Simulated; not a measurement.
# Ge8Se13: geometry relaxation (part 3 of 3)

The same run, continued: Ge8Se13 (P1, 21 atoms in the cell); DFT PBE, scalar-relativistic, plane waves, PAW, no spin polarisation; cutoff 420 eV, 2×2×2 k-mesh, Gaussian smearing of 0.1 eV. The structure was built on a prototype by a generator; it need not be a known phase. It belongs to a series of runs on one base structure; here: 3 of 16 Se atoms taken out at random.

Geometry of the input (Å; fractional positions):
```
-6.0659  6.0659  0.0000
6.0659  6.0659  0.0000
0.0000  0.0000  -9.6492
Ge 0.4982  0.9974  0.9996
Ge 0.9952  0.9987  0.4975
Ge 0.0015  0.5026  0.9987
Ge 0.4983  0.5014  0.5015
Ge 0.2480  0.2516  0.2495
Ge 0.7482  0.2498  0.7511
Ge 0.7477  0.7508  0.2494
Ge 0.2507  0.7505  0.7472
Se 0.2551  0.4875  0.3709
Se 0.7557  0.4945  0.8760
Se 0.7567  0.9901  0.3758
Se 0.2563  0.9928  0.8721
Se 0.5091  0.2599  0.6263
Se 0.0097  0.2582  0.1214
Se 0.0071  0.7632  0.6277
Se 0.5076  0.7589  0.1259
Se 0.2420  0.5026  0.8768
Se 0.4884  0.2414  0.1224
Se 0.9914  0.2395  0.6219
Se 0.9869  0.7451  0.1239
Se 0.4924  0.7388  0.6236
```

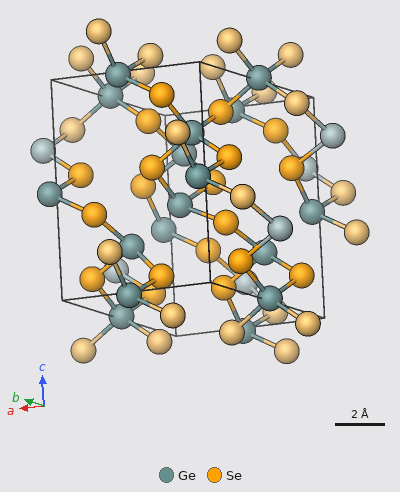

Figure 1. The geometry at step 5 of the log (ball-and-stick view of the cell of the calculation, seen at an oblique angle; neighbours outside the cell are drawn fainter).

Output, continued:
```
--- Relaxed structure (8 steps of the walk, 8 accepted, 1 SCFs on fresh bases) ---
  F+E_penalty+E_count = -105461.05921801 eV   max|allowed force component| = 1.593e-2 eV/Å   (the final SCF, on the basis selected at the relaxed cell)
  cell:  # Å, volume = 625.6744 Å³
    - [-6.205444372310193, 5.568540951504492, -0.2401783185637494]
    - [6.2050669177449524, 5.568163496939251, -0.24007774717918293]
    - [-7.999109531790708e-5, 0.3819795153207333, -9.070295071075764]
  atoms:
    - { symbol: Ge, position: [0.5228713539651892, 1.0353292134327918, 0.9753313690574335] }
    - { symbol: Ge, position: [1.0222753010336272, 1.0212507231077594, 0.4863859630393001] }
    - { symbol: Ge, position: [-0.005804522536803192, 0.488856359546872, 1.0127599090547057] }
    - { symbol: Ge, position: [0.53050337347876, 0.5376476156051421, 0.4613844464061884] }
    - { symbol: Ge, position: [0.21120368254698432, 0.21813648336955896, 0.2871554561794632] }
    - { symbol: Ge, position: [0.7131109720096397, 0.22563560940615657, 0.773200714542951] }
    - { symbol: Ge, position: [0.7275495983624646, 0.7262266351263656, 0.26220315387636883] }
    - { symbol: Ge, position: [0.2594566978860984, 0.7546703313594376, 0.7356785486423253] }
    - { symbol: Se, position: [0.2595622800443155, 0.4891843596536861, 0.3741525313385883] }
    - { symbol: Se, position: [0.7523070383266921, 0.4854601979257148, 0.880551560958622] }
    - { symbol: Se, position: [0.7660579442153843, 0.9825620031992987, 0.3741560871799323] }
    - { symbol: Se, position: [0.263035614022646, 0.9965763595164938, 0.8680869082878278] }
    - { symbol: Se, position: [0.5054411204053383, 0.27809816400254095, 0.604382636229453] }
    - { symbol: Se, position: [-0.03310894946527708, 0.2361789218984264, 0.15112079840640447] }
    - { symbol: Se, position: [0.02231081475255942, 0.7542888325033649, 0.5985595574547878] }
    - { symbol: Se, position: [0.5233473843939479, 0.7652201850698878, 0.08710231742293326] }
    - { symbol: Se, position: [0.24572161015939595, 0.5031906931178918, 0.8742574588680504] }
    - { symbol: Se, position: [0.47086669161161165, 0.2427452681032339, 0.1445319492198383] }
    - { symbol: Se, position: [0.9831492112638833, 0.22599435612808305, 0.6608200670676747] }
    - { symbol: Se, position: [0.9946659567506579, 0.7255412581358566, 0.15056321485451574] }
    - { symbol: Se, position: [0.5118708195728844, 0.7824348432914375, 0.5967347842126391] }
```

Trajectory as extended XYZ (Å, eV, eV/Å), 9 frames, from step=1 to step=9:
```
21
Lattice="-6.0659 6.0659 0.0000 6.0659 6.0659 0.0000 0.0000 0.0000 -9.6492" Properties=species:S:1:pos:R:3:forces:R:3 step=1 energy=-105458.68270 pressure_GPa=0.18
Ge    3.0285    9.0721   -9.6449    0.0304   0.5926   0.6155
Ge    0.0217   12.0946   -4.8007   -0.2192   0.9307   0.4820
Ge    3.0396    3.0584   -9.6364    0.0984  -0.2933   0.0303
Ge    0.0186    6.0641   -4.8391   -0.3823   0.1740   0.9487
Ge    0.0213    3.0305   -2.4070   -0.5218  -0.7193  -0.3394
Ge   -3.0234    6.0534   -7.2475   -0.3186  -0.2236  -0.6071
Ge    0.0189    9.0898   -2.4062   -0.2607  -0.6648  -0.6903
Ge    3.0316    6.0728   -7.2103   -0.2196  -0.1463  -0.4217
Se    1.4096    4.5046   -3.5787    0.5747   0.4414  -0.3614
Se   -1.5846    7.5835   -8.4531    0.0580   0.2090   0.1027
Se    1.4155   10.5961   -3.6265    0.4983  -0.1221   0.0891
Se    4.4672    7.5770   -8.4155    0.1378  -0.1638  -0.1283
Se   -1.5120    4.6648   -6.0430    0.0478  -0.1393   0.1291
Se    1.5070    1.6250   -1.1716    0.2628  -0.0319   0.1100
Se    4.5865    4.6725   -6.0571   -0.1724  -0.4452  -0.0303
Se    1.5244    7.6826   -1.2146   -0.0447  -0.2230   0.0208
Se    1.5807    4.5168   -8.4604    0.2893   0.3778   0.3107
Se   -1.4980    4.4270   -1.1808   -0.1193   0.0036  -0.0606
Se   -4.5611    7.4664   -6.0006    0.0601  -0.0676  -0.0855
Se   -1.4664   10.5062   -1.1953   -0.1964   0.2992   0.1237
Se    1.4945    7.4687   -6.0169    0.3974   0.2118  -0.2379
21
Lattice="-6.0496 5.9432 -0.0761 6.0471 5.9408 -0.0796 0.0028 0.1238 -9.5327" Properties=species:S:1:pos:R:3:forces:R:3 step=2 energy=-105459.59357 pressure_GPa=-0.67
Ge    2.9952    9.0959   -9.5410   -0.0024   0.4523   0.2216
Ge   -0.0224   12.0183   -4.7853    0.0167   0.4306   0.3305
Ge    3.0636    3.0913   -9.5638    0.0019  -0.0296  -0.1647
Ge   -0.0257    6.0953   -4.6989    0.0092   0.2599   0.4336
Ge   -0.0074    2.9057   -2.5400   -0.1113  -0.5004  -0.2782
Ge   -3.0533    5.9538   -7.3455   -0.0798  -0.3283  -0.1918
Ge   -0.0323    8.8314   -2.6253    0.1127  -0.3472  -0.3773
Ge    3.0576    6.0498   -7.2115   -0.1133  -0.1376   0.0835
Se    1.4550    4.4723   -3.6171   -0.1219   0.2080  -0.1253
Se   -1.5511    7.5419   -8.4164   -0.0823   0.0408   0.0621
Se    1.4257   10.4249   -3.7175   -0.1084  -0.0748   0.0516
Se    4.4904    7.5276   -8.4457   -0.0398  -0.0348  -0.0549
Se   -1.5139    4.6790   -5.9902    0.0496  -0.0344   0.1544
Se    1.5253    1.5718   -1.2328    0.1587  -0.2143   0.0576
Se    4.5683    4.6279   -5.9941   -0.0313   0.0130   0.0836
Se    1.5117    7.5488   -1.2883    0.0272  -0.1003   0.1686
Se    1.6038    4.5555   -8.3946    0.0538   0.1002   0.0699
Se   -1.5071    4.3233   -1.2662    0.0067   0.0009  -0.1276
Se   -4.5458    7.3759   -6.0374    0.1106   0.0389  -0.2394
Se   -1.4685   10.3092   -1.3544   -0.0629  -0.0393  -0.0502
Se    1.5162    7.4160   -5.9899    0.2065   0.2964  -0.1075
21
Lattice="-6.0164 5.7792 -0.1910 6.0127 5.7755 -0.1958 0.0038 0.3077 -9.3759" Properties=species:S:1:pos:R:3:forces:R:3 step=3 energy=-105460.48389 pressure_GPa=-1.06
Ge    2.9648    9.1471   -9.4766    0.0511   0.3228  -0.0322
Ge   -0.0241   11.9120   -4.8432    0.1564   0.1123   0.0428
Ge    3.0554    3.1587   -9.4966   -0.0149   0.0909  -0.2160
Ge   -0.0446    6.1526   -4.6191    0.1229   0.1978  -0.0069
Ge   -0.0308    2.7335   -2.6611    0.0556  -0.2529  -0.1175
Ge   -3.0547    5.8231   -7.4183    0.1023  -0.3702   0.0786
Ge   -0.0320    8.5084   -2.8622    0.2609  -0.1289   0.0259
Ge    3.0437    6.0355   -7.1906    0.1225   0.0452   0.3738
Se    1.4201    4.4322   -3.6594   -0.2524   0.0453   0.0037
Se   -1.5523    7.4803   -8.4099   -0.0782  -0.1257   0.0089
Se    1.4100   10.2058   -3.8575   -0.3236  -0.0092   0.0142
Se    4.4584    7.4971   -8.4632   -0.0713   0.1226   0.0069
Se   -1.4821    4.6701   -5.9278    0.0269   0.1264   0.0717
Se    1.5311    1.4440   -1.2915    0.0436  -0.2345  -0.0936
Se    4.5476    4.6289   -5.9294    0.0065   0.2833   0.1291
Se    1.5211    7.3365   -1.3724   -0.0419   0.0707   0.0808
Se    1.5840    4.6071   -8.3334   -0.2340  -0.1594  -0.1382
Se   -1.4854    4.2202   -1.3839    0.0542  -0.0984  -0.0782
Se   -4.4943    7.3097   -6.1262   -0.0023  -0.0054  -0.1289
Se   -1.4575   10.0211   -1.5816   -0.0217  -0.2372  -0.1284
Se    1.5289    7.4382   -5.9981    0.0380   0.2047   0.1032
21
Lattice="-6.0085 5.5581 -0.3059 6.0050 5.5546 -0.3066 0.0006 0.4871 -9.2106" Properties=species:S:1:pos:R:3:forces:R:3 step=4 energy=-105460.82006 pressure_GPa=0.04
Ge    2.9583    9.1150   -9.4418    0.1089  -0.2614  -0.3830
Ge   -0.0087   11.6613   -4.9381    0.1358  -0.6148  -0.6570
Ge    3.0389    3.1906   -9.4303   -0.0143   0.1151  -0.0714
Ge   -0.0423    6.1183   -4.5973    0.1015  -0.4239  -0.5520
Ge   -0.0349    2.5565   -2.7445    0.1100   0.5326   0.4493
Ge   -3.0573    5.6166   -7.4363    0.1754   0.1871   0.3997
Ge   -0.0096    8.1340   -3.0261    0.1652   0.5474   0.6790
Ge    3.0316    5.9764   -7.1385    0.1601   0.0685   0.2442
Se    1.3844    4.3419   -3.6911   -0.1471  -0.0686   0.0512
Se   -1.5790    7.3048   -8.4179   -0.0596  -0.1427  -0.0422
Se    1.3744    9.8915   -3.9855   -0.2623   0.0375  -0.0041
Se    4.4322    7.4332   -8.4415   -0.0740   0.1309   0.0425
Se   -1.4469    4.5953   -5.8756   -0.0282   0.0098  -0.0450
Se    1.5419    1.2807   -1.3611    0.0018  -0.2640  -0.1806
Se    4.5372    4.6036   -5.8617   -0.0212   0.1937   0.1045
Se    1.5379    7.0633   -1.4487   -0.0770   0.0886  -0.0079
Se    1.5357    4.5975   -8.2745   -0.1564  -0.1661  -0.1411
Se   -1.4471    4.0897   -1.4875    0.0040   0.0034   0.0289
Se   -4.4687    7.1710   -6.2087   -0.0892  -0.0166   0.0136
Se   -1.4683    9.6340   -1.7962   -0.0208  -0.1549  -0.1175
Se    1.5454    7.4043   -5.9809   -0.0124   0.1983   0.1886
21
Lattice="-6.1070 5.4360 -0.2785 6.1281 5.4570 -0.2567 -0.0173 0.4257 -9.2454" Properties=species:S:1:pos:R:3:forces:R:3 step=5 energy=-105461.00937 pressure_GPa=0.29
Ge    3.0671    8.9035   -9.4741   -0.0154   0.0269   0.0774
Ge   -0.0569   11.3846   -4.9941    0.0460   0.0154  -0.0500
Ge    3.0262    3.0519   -9.4580   -0.0231   0.0108   0.0377
Ge    0.0282    5.9892   -4.6218   -0.0347   0.0062   0.0843
Ge    0.0522    2.4889   -2.6984   -0.0998   0.0352  -0.0868
Ge   -3.0471    5.4359   -7.3579   -0.0646   0.0018  -0.0735
Ge   -0.0342    7.9871   -2.8584   -0.0429  -0.0013   0.0501
Ge    3.0355    5.8484   -7.0985   -0.0183   0.0467  -0.0248
Se    1.4453    4.2494   -3.6612   -0.0495  -0.0298   0.0123
Se   -1.6260    7.0892   -8.4310   -0.0126   0.0454   0.0062
Se    1.2879    9.6977   -3.9182    0.1028  -0.0237  -0.0315
Se    4.4920    7.2609   -8.3908   -0.0145  -0.0559  -0.0017
Se   -1.3771    4.4469   -5.8707   -0.0367  -0.0419   0.0310
Se    1.6776    1.1417   -1.4554    0.0095  -0.0911   0.0150
Se    4.5163    4.4719   -5.8291    0.0830  -0.0448   0.0909
Se    1.5553    6.9493   -1.3372    0.0459   0.0434   0.0591
Se    1.5348    4.4579   -8.2777   -0.0410  -0.0196  -0.0125
Se   -1.3761    4.0161   -1.4585   -0.0158   0.0308  -0.0234
Se   -4.5891    6.9606   -6.2586    0.0601  -0.0662  -0.0676
Se   -1.5903    9.4476   -1.7554    0.1027   0.0401  -0.0873
Se    1.6560    7.3329   -5.8704    0.0188   0.0717  -0.0048
21
Lattice="-6.1427 5.5740 -0.1915 6.0809 5.5122 -0.2551 0.0506 0.3552 -9.1623" Properties=species:S:1:pos:R:3:forces:R:3 step=6 energy=-105461.02966 pressure_GPa=-0.02
Ge    3.1134    8.9565   -9.2947    0.0270   0.0308  -0.0437
Ge    0.0147   11.5100   -4.8843   -0.1693  -0.0110  -0.0701
Ge    3.0486    3.0388   -9.4177   -0.0458  -0.0881   0.0421
Ge    0.0294    6.0790   -4.4804    0.0276  -0.0246  -0.0086
Ge   -0.0378    2.4782   -2.7210    0.1814   0.0189  -0.0183
Ge   -3.0160    5.5094   -7.2859    0.1674  -0.0806   0.0440
Ge   -0.0484    8.1365   -2.7607    0.0617  -0.0047   0.0462
Ge    3.0490    5.8594   -6.9741    0.0007  -0.0016  -0.0139
Se    1.3926    4.2532   -3.6120   -0.0191   0.0085   0.0303
Se   -1.6209    7.2088   -8.3194   -0.0138  -0.0495  -0.0487
Se    1.3497    9.7945   -3.8371   -0.0289  -0.0021   0.0490
Se    4.5154    7.2530   -8.2778   -0.0333   0.0745   0.0354
Se   -1.4106    4.5506   -5.7042   -0.0641   0.0292  -0.1056
Se    1.5720    1.1651   -1.4085    0.1144   0.1178   0.0640
Se    4.5211    4.4871   -5.6741   -0.0256  -0.0258  -0.0386
Se    1.4335    7.1196   -1.1251   -0.0056   0.0077  -0.0306
Se    1.5789    4.4550   -8.1987    0.0024  -0.0185  -0.0148
Se   -1.4189    4.0452   -1.4639   -0.0917  -0.0178   0.0583
Se   -4.5800    7.0257   -6.2452   -0.0594   0.0296   0.0378
Se   -1.6599    9.6094   -1.7618   -0.0320   0.0055  -0.0159
Se    1.6690    7.3792   -5.7729    0.0062   0.0020   0.0019
21
Lattice="-6.2087 5.5620 -0.2367 6.2036 5.5570 -0.2344 -0.0018 0.3747 -9.0875" Properties=species:S:1:pos:R:3:forces:R:3 step=7 energy=-105461.06281 pressure_GPa=-0.05
Ge    3.1659    9.0291   -9.2353    0.0612  -0.0238  -0.0163
Ge   -0.0165   11.5534   -4.9000    0.0021  -0.0324  -0.0234
Ge    3.0708    3.0619   -9.3149   -0.0078  -0.0011   0.0033
Ge    0.0517    6.1139   -4.4431    0.0025   0.0100  -0.0201
Ge    0.0466    2.4921   -2.7117    0.0116  -0.0080   0.0230
Ge   -3.0369    5.5062   -7.2466    0.0594   0.0197   0.0281
Ge   -0.0175    8.1722   -2.7274    0.0064   0.0255   0.0250
Ge    3.0781    5.9109   -6.9243   -0.0143   0.0131  -0.0025
Se    1.4297    4.3006   -3.5778    0.0051   0.0013  -0.0007
Se   -1.6581    7.2139   -8.2841   -0.0237  -0.0134  -0.0139
Se    1.3253    9.8627   -3.8128    0.0416  -0.0029   0.0017
Se    4.5510    7.3270   -8.1945   -0.0219   0.0141   0.0074
Se   -1.4234    4.5934   -5.6556   -0.0342  -0.0212  -0.0548
Se    1.6698    1.1793   -1.4109   -0.0073   0.0184  -0.0228
Se    4.5406    4.5364   -5.6148    0.0037   0.0244  -0.0095
Se    1.4954    7.1892   -1.0968   -0.0142   0.0069  -0.0062
Se    1.5998    4.4910   -8.1203   -0.0045  -0.0018   0.0016
Se   -1.4274    4.0175   -1.5046   -0.0368   0.0080   0.0559
Se   -4.7045    6.9753   -6.2947   -0.0219   0.0016   0.0115
Se   -1.6738    9.6226   -1.7754    0.0058  -0.0264  -0.0015
Se    1.6877    7.4229   -5.7298   -0.0127  -0.0122   0.0142
21
Lattice="-6.2054 5.5685 -0.2402 6.2051 5.5682 -0.2401 -0.0001 0.3820 -9.0703" Properties=species:S:1:pos:R:3:forces:R:3 step=8 energy=-105461.06549 pressure_GPa=0.02
Ge    3.1796    9.0491   -9.2207   -0.0061   0.0153  -0.0003
Ge   -0.0068   11.5649   -4.9024    0.0083   0.0148   0.0069
Ge    3.0693    3.0766   -9.3020   -0.0056  -0.0109  -0.0093
Ge    0.0441    6.1241   -4.4414    0.0149   0.0051   0.0138
Ge    0.0429    2.5004   -2.7077    0.0137  -0.0112  -0.0150
Ge   -3.0251    5.5227   -7.2386   -0.0077  -0.0112   0.0004
Ge   -0.0085    8.1953   -2.7274    0.0082  -0.0116  -0.0011
Ge    3.0727    5.9279   -6.9163   -0.0069   0.0144   0.0060
Se    1.4247    4.3122   -3.5735    0.0002   0.0002  -0.0008
Se   -1.6562    7.2287   -8.2841    0.0104   0.0020  -0.0023
Se    1.3431    9.8798   -3.8136   -0.0109   0.0018  -0.0010
Se    4.5515    7.3454   -8.1762    0.0048  -0.0046   0.0055
Se   -1.4109    4.5939   -5.6701   -0.0152   0.0028  -0.0073
Se    1.6709    1.1884   -1.4195    0.0032   0.0108  -0.0011
Se    4.5419    4.5529   -5.6156   -0.0020  -0.0139  -0.0011
Se    1.5006    7.2084   -1.0995    0.0007  -0.0028   0.0007
Se    1.5975    4.5041   -8.1096   -0.0008   0.0007   0.0017
Se   -1.4157    4.0289   -1.4823   -0.0160   0.0017   0.0087
Se   -4.6986    6.9855   -6.2842    0.0024  -0.0027  -0.0031
Se   -1.6703    9.6363   -1.7787    0.0006   0.0125  -0.0001
Se    1.6786    7.4350   -5.7233    0.0037  -0.0133  -0.0012
21
Lattice="-6.2054 5.5685 -0.2402 6.2051 5.5682 -0.2401 -0.0001 0.3820 -9.0703" Properties=species:S:1:pos:R:3:forces:R:3 step=9 energy=-105461.05922 pressure_GPa=0.02
Ge    3.1796    9.0491   -9.2207   -0.0062   0.0155  -0.0003
Ge   -0.0068   11.5649   -4.9024    0.0082   0.0149   0.0070
Ge    3.0693    3.0766   -9.3020   -0.0056  -0.0109  -0.0094
Ge    0.0441    6.1241   -4.4414    0.0147   0.0052   0.0139
Ge    0.0429    2.5004   -2.7077    0.0136  -0.0112  -0.0150
Ge   -3.0251    5.5227   -7.2386   -0.0078  -0.0113   0.0003
Ge   -0.0085    8.1953   -2.7274    0.0081  -0.0118  -0.0012
Ge    3.0727    5.9279   -6.9163   -0.0069   0.0145   0.0060
Se    1.4247    4.3122   -3.5735    0.0003   0.0002  -0.0008
Se   -1.6562    7.2287   -8.2841    0.0106   0.0020  -0.0022
Se    1.3431    9.8798   -3.8136   -0.0108   0.0018  -0.0010
Se    4.5515    7.3454   -8.1762    0.0049  -0.0046   0.0055
Se   -1.4109    4.5939   -5.6701   -0.0151   0.0028  -0.0072
Se    1.6709    1.1884   -1.4195    0.0032   0.0107  -0.0010
Se    4.5419    4.5529   -5.6156   -0.0019  -0.0140  -0.0011
Se    1.5006    7.2084   -1.0995    0.0007  -0.0029   0.0007
Se    1.5975    4.5041   -8.1096   -0.0009   0.0007   0.0017
Se   -1.4157    4.0289   -1.4823   -0.0159   0.0017   0.0086
Se   -4.6986    6.9855   -6.2842    0.0024  -0.0026  -0.0031
Se   -1.6703    9.6363   -1.7787    0.0007   0.0126  -0.0002
Se    1.6786    7.4350   -5.7233    0.0038  -0.0132  -0.0012
```

Key numbers:

| quantity | value |
| --- | --- |
| outcome | converged |
| space group (tolerance 0.01 Å) | P1 (1) |
| electrons treated | 320 |
| free energy | −105461.0592 eV |
| Fermi energy | 5.442 eV |
| gap on the k-point mesh | 0.81 eV |
| pressure | 0.02 GPa |
| final volume | 625.67 Å³ |
| largest force (length of the vector) at the end | 0.023 eV/Å |
| final cell | a = 8.341 Å, b = 8.341 Å, c = 9.078 Å, α = 86.74°, β = 86.74°, γ = 96.14° |
| wall time | 2.5 min (CPU time 9.5 min) |
| peak memory | 2.7 GiB |
